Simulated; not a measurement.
## Geometry relaxation of AlGa$_{3}$N$_{4}$ (part 2 of 2)

Continued. System: AlGa$_{3}$N$_{4}$ (8 atoms in the cell). Method: DFT PBE, scalar-relativistic, plane waves, PAW, no spin polarisation; cutoff 420 eV, 8×8×4 k-mesh, fixed occupations. The structure was made by a generator, so it may or may not be a known phase.

Output, continued:
```
  k-point 0: bands = ["-6.8435", "-6.1780", "-6.1561", "-5.5331", "-4.5904", "-4.5904", "-4.5208", "-4.5206", "-4.5086", "-4.5086", "-4.3923", "-4.3923", "-4.3795", "-4.3485", "-4.3314", "-4.3172", "-4.2774", "-4.1328", "-2.8827", "2.9280", "5.0201", "5.7253", "6.2268", "6.2268", "7.1894", "7.1894", "7.4722", "7.4722", "8.6071", "8.7036", "8.7036", "10.7495", "12.1017", "13.5004", "13.5623", "15.5484", "16.1870", "16.9257", "19.2250"]
  k-point 1: bands = ["-6.7870", "-6.3831", "-6.0278", "-5.5278", "-4.5913", "-4.5913", "-4.5458", "-4.5203", "-4.5068", "-4.5068", "-4.4262", "-4.3931", "-4.3931", "-4.3577", "-4.3313", "-4.3172", "-4.2774", "-3.9159", "-3.0281", "3.1162", "4.4960", "6.2974", "6.2974", "6.3075", "6.8856", "6.8856", "7.8045", "7.8045", "8.1610", "8.6021", "8.6021", "11.2217", "12.2604", "13.0947", "13.3090", "15.6094", "16.1446", "17.3374", "19.0011"]
  k-point 2: bands = ["-6.6691", "-6.5644", "-5.9843", "-5.5228", "-4.5922", "-4.5922", "-4.5707", "-4.5198", "-4.5050", "-4.5050", "-4.4439", "-4.3940", "-4.3940", "-4.3583", "-4.3313", "-4.3172", "-4.2774", "-3.6501", "-3.2600", "3.4306", "4.0149", "6.4372", "6.4372", "6.6300", "6.6300", "6.9451", "7.5448", "8.0969", "8.0969", "8.4230", "8.4230", "11.8930", "12.3857", "12.7675", "12.7861", "15.6944", "16.0637", "18.1723", "18.2185"]
  k-point 44: bands = ["-5.9476", "-5.9476", "-5.4594", "-5.4594", "-4.5299", "-4.5215", "-4.5035", "-4.4207", "-4.4207", "-4.3600", "-4.3556", "-4.3450", "-4.3279", "-4.2922", "-4.2806", "-3.0245", "-3.0245", "-2.4885", "-2.4885", "2.8197", "3.0291", "3.0840", "3.8311", "5.5039", "5.6771", "5.6771", "5.7696", "5.8457", "5.8742", "5.8868", "5.8868", "13.0778", "13.0778", "13.3951", "13.3951", "15.7922", "16.0707", "16.1077", "18.1303"]
--- Relaxed structure (3 steps of the walk, 3 accepted, 1 SCFs on fresh bases) ---
  F+E_penalty+E_count = -13427.91672755 eV   max|allowed force component| = 7.217e-5 eV/Å   (the final SCF, on the basis selected at the relaxed cell)
  cell:  # Å, volume = 91.8275 Å³
    - [3.1927503374316863, 0.0, 1.0989672112735083e-33]
    - [0.0, 3.1927503374316863, 0.0]
    - [3.099996259240179e-33, 0.0, 9.008297084123019]
  atoms:
    - { symbol: Al, position: [0.5, 0.5, 0.5] }
    - { symbol: Ga, position: [-3.210319038001492e-36, 0.0, 0.7454788911504913] }
    - { symbol: Ga, position: [2.9861857547060747e-34, 0.0, 0.25452110884950896] }
    - { symbol: Ga, position: [0.5, 0.5, -1.8808970592379326e-22] }
    - { symbol: N, position: [0.5, 0.0, 0.6169933433570951] }
    - { symbol: N, position: [-3.828820871010617e-37, 0.5, 0.3830066566429049] }
    - { symbol: N, position: [0.5, 0.0, 0.12711703302571237] }
    - { symbol: N, position: [-4.867020376419557e-34, 0.5, 0.8728829669742877] }
```

Trajectory as extended XYZ (Å, eV, eV/Å), 4 frames, from step=1 to step=4:
```
8
Lattice="3.1929 0.0000 0.0000 0.0000 3.1929 0.0000 0.0000 0.0000 9.0067" Properties=species:S:1:pos:R:3:forces:R:3 step=1 energy=-13427.91673 pressure_GPa=0.01
Al    1.5965    1.5965    4.5033    0.0000   0.0000   0.0000
Ga    0.0000    0.0000    6.7141    0.0000   0.0000   0.0038
Ga    0.0000    0.0000    2.2926    0.0000   0.0000  -0.0038
Ga    1.5965    1.5965    0.0000    0.0000   0.0000   0.0000
N     1.5965    0.0000    5.5570    0.0000   0.0000  -0.0012
N     0.0000    1.5965    3.4497    0.0000   0.0000   0.0012
N     1.5965    0.0000    1.1450    0.0000   0.0000   0.0001
N     0.0000    1.5965    7.8617    0.0000   0.0000  -0.0001
8
Lattice="3.1928 0.0000 0.0000 0.0000 3.1928 0.0000 0.0000 0.0000 9.0080" Properties=species:S:1:pos:R:3:forces:R:3 step=2 energy=-13427.91672 pressure_GPa=0.01
Al    1.5964    1.5964    4.5040    0.0000   0.0000   0.0000
Ga    0.0000    0.0000    6.7152    0.0000   0.0000   0.0013
Ga    0.0000    0.0000    2.2928    0.0000   0.0000  -0.0013
Ga    1.5964    1.5964    0.0000    0.0000   0.0000   0.0000
N     1.5964    0.0000    5.5578    0.0000   0.0000  -0.0002
N     0.0000    1.5964    3.4501    0.0000   0.0000   0.0002
N     1.5964    0.0000    1.1451    0.0000   0.0000   0.0001
N     0.0000    1.5964    7.8629    0.0000   0.0000  -0.0001
8
Lattice="3.1928 0.0000 0.0000 0.0000 3.1928 0.0000 0.0000 0.0000 9.0083" Properties=species:S:1:pos:R:3:forces:R:3 step=3 energy=-13427.91671 pressure_GPa=0.00
Al    1.5964    1.5964    4.5041    0.0000   0.0000   0.0000
Ga    0.0000    0.0000    6.7155    0.0000   0.0000   0.0000
Ga    0.0000    0.0000    2.2928    0.0000   0.0000   0.0000
Ga    1.5964    1.5964    0.0000    0.0000   0.0000   0.0000
N     1.5964    0.0000    5.5581    0.0000   0.0000   0.0001
N     0.0000    1.5964    3.4502    0.0000   0.0000  -0.0001
N     1.5964    0.0000    1.1451    0.0000   0.0000   0.0000
N     0.0000    1.5964    7.8632    0.0000   0.0000   0.0000
8
Lattice="3.1928 0.0000 0.0000 0.0000 3.1928 0.0000 0.0000 0.0000 9.0083" Properties=species:S:1:pos:R:3:forces:R:3 step=4 energy=-13427.91673 pressure_GPa=0.00
Al    1.5964    1.5964    4.5041    0.0000   0.0000   0.0000
Ga    0.0000    0.0000    6.7155    0.0000   0.0000   0.0000
Ga    0.0000    0.0000    2.2928    0.0000   0.0000   0.0000
Ga    1.5964    1.5964    0.0000    0.0000   0.0000   0.0000
N     1.5964    0.0000    5.5581    0.0000   0.0000   0.0001
N     0.0000    1.5964    3.4502    0.0000   0.0000  -0.0001
N     1.5964    0.0000    1.1451    0.0000   0.0000   0.0000
N     0.0000    1.5964    7.8632    0.0000   0.0000   0.0000
```

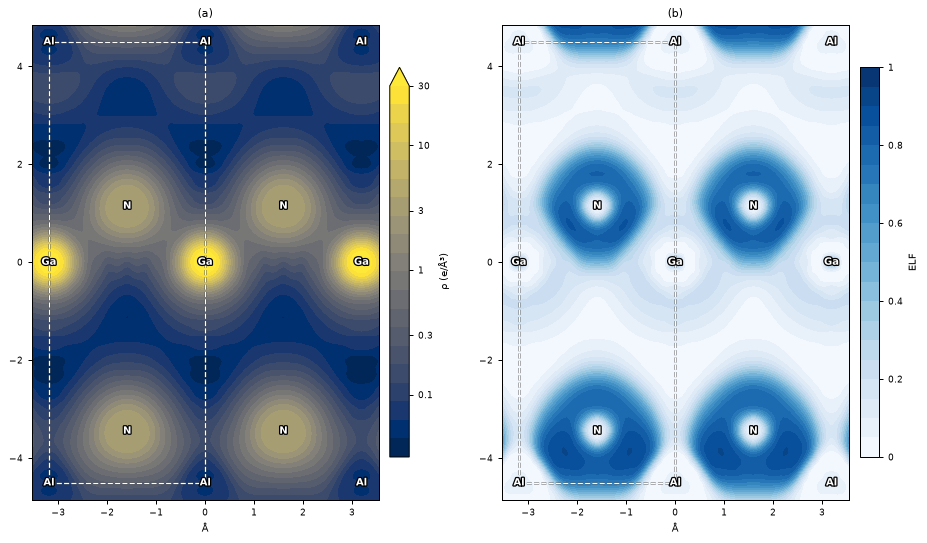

Fig. 1: (a) valence pseudo-density; (b) electron localisation function on the (100) plane of the conventional cell. The section cuts through Al, Ga and N sites. Ga–N (1.96 Å): ρ is about 0.72 e/Å³ halfway; the ELF is about 0.45 at the midpoint. Away from the nuclei the density in this plane falls to 0.03 e/Å³ at its lowest. Core electrons are frozen (PAW), so the fields are smoothed inside the atomic spheres.

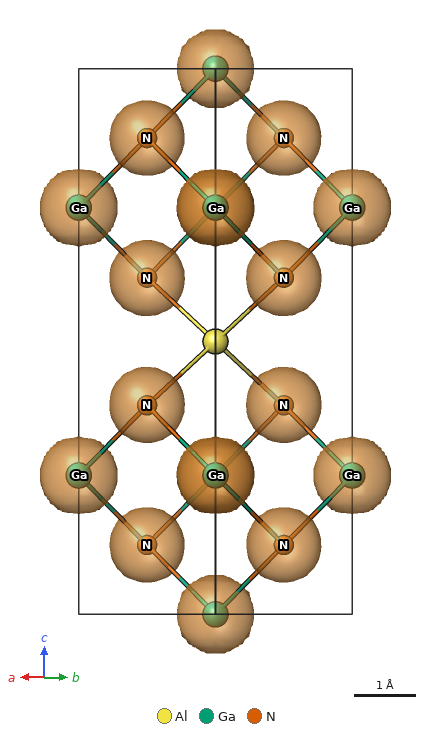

Fig. 2: Isosurface of the valence charge density (pseudo) at 1.5 e/Å³ (orange), seen along [110]. Sticks mark near contacts. The outline is the cell set on symmetry axes. At this value the density breaks into separate islands; it holds about 60 % of the electrons treated as valence (semicore included). It is pinched off along the Al–N (1.91 Å) and Ga–N (1.96 Å) contacts. On the grid the lowest density along these lines, outside the cores, is 0.55 e/Å³ (Al–N, 1.91 Å) and 0.7 e/Å³ (Ga–N, 1.96 Å).

The run was set up as follows.

Input file:
```yaml
crystal:
  lattice:
    - [3.1929258799, 0.0, 0.0]
    - [0.0, 3.1929258799, 0.0]
    - [0.0, 0.0, 9.0066911753]
  atoms:
    - { symbol: Al, position: [0.5, 0.5, 0.5] }
    - { symbol: Ga, position: [0.0, 0.0, 0.7454523655] }
    - { symbol: Ga, position: [0.0, 0.0, 0.2545476345] }
    - { symbol: Ga, position: [0.5, 0.5, 0.0] }
    - { symbol: "N", position: [0.5, 0.0, 0.6169846196] }
    - { symbol: "N", position: [0.0, 0.5, 0.3830153804] }
    - { symbol: "N", position: [0.5, 0.0, 0.1271291114] }
    - { symbol: "N", position: [0.0, 0.5, 0.8728708886] }
basis:
  ecutwfc: 420
kpoints:
  mp_grid: { grid: [8, 8, 4] }
hamiltonian:
  xc: pbe
scf:
  occupations: { method: fixed }
output:
  forces: true
  stress: true
  eigenvalues: true
  write_density: true
  write_potential: true
  elf: true
  volumetric_format: npy
relax:
  adjacent_minimum: "off"
  f_tol: 0.001
  max_steps: 60
  cell: { stress_tol: 0.01 }
```

Launch command:
```bash
dft run input.yaml --threads 1 --pin off --max-ram 2560MiB --backend cpu --events-out ev --progress --plain --runs-dir out
```

Key numbers:

| quantity | value |
| --- | --- |
| outcome | converged |
| space group (tolerance 0.01 Å) | P-4m2 (115) |
| electrons treated | 62 |
| free energy | −13427.9167 eV |
| Fermi energy | 8.704 eV |
| gap on the k-point mesh | 2.05 eV |
| pressure | 0.00 GPa |
| final volume | 91.83 Å³ |
| largest force (length of the vector) at the end | under 0.001 eV/Å |
| final cell | a = 3.193 Å, b = 3.193 Å, c = 9.008 Å, α = 90.00°, β = 90.00°, γ = 90.00° |
| hardware | 1 thread of Intel Xeon @ 2.50GHz (Skylake/Cascade Lake), 12 GiB of memory available, shared host |
| wall time | 76 s |
| peak memory | 0.46 GiB |
